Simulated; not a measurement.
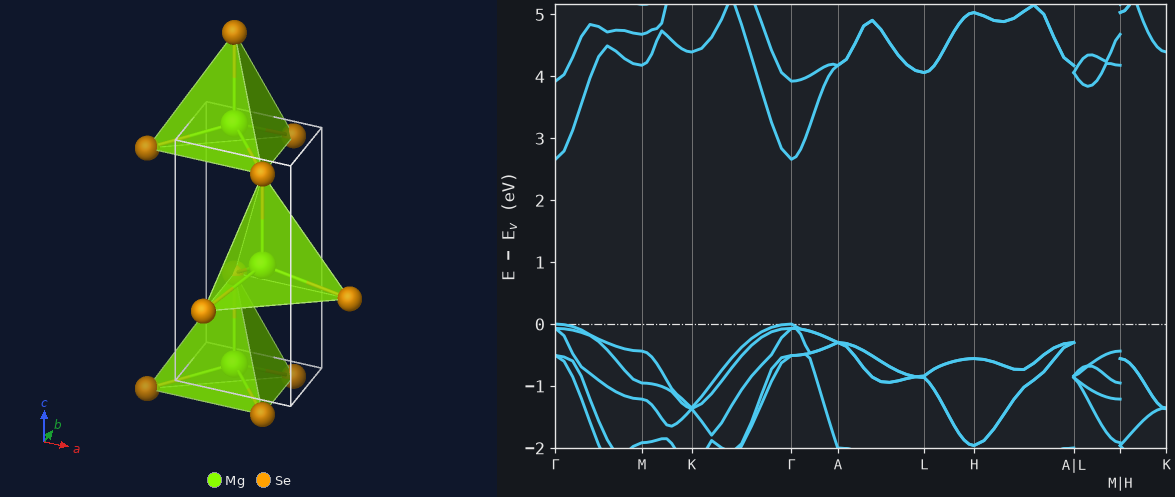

Band structure of wurtzite MgSe, space group P6_3mc (No. 186), 4 atoms in the cell, relaxed with r2SCAN (a = 4.223 Å, c = 6.812 Å (hexagonal axes)), beside the structure. Computed with an electronic-structure code: PBE, built-in PAW set, no spin polarisation, no spin-orbit coupling, 12×12×4 k mesh, 420 eV cutoff, Fermi-Dirac smearing of 0.02 eV. Energies are counted from the top of the valence band.

A semiconductor. The gap along this path is 2.66 eV and direct: both edges lie at Γ. The top valence level at Γ is a single band, not degenerate (spin aside). The next level lies only 0.07 eV lower. The direct gaps are 4.62 eV at M, 2.66 eV at Γ and 4.47 eV at A.

Spin-orbit coupling is left out, which matters for Se. LDA, GGA and most meta-GGA functionals understate gaps. The usual form of MgSe is rocksalt.

The PBE band structure behind this (4 atoms in its input) took 29 s of wall time on 2 threads of Arm Neoverse N1, with a peak memory of 0.52 GiB. The host was shared with other jobs. The program was a development build.
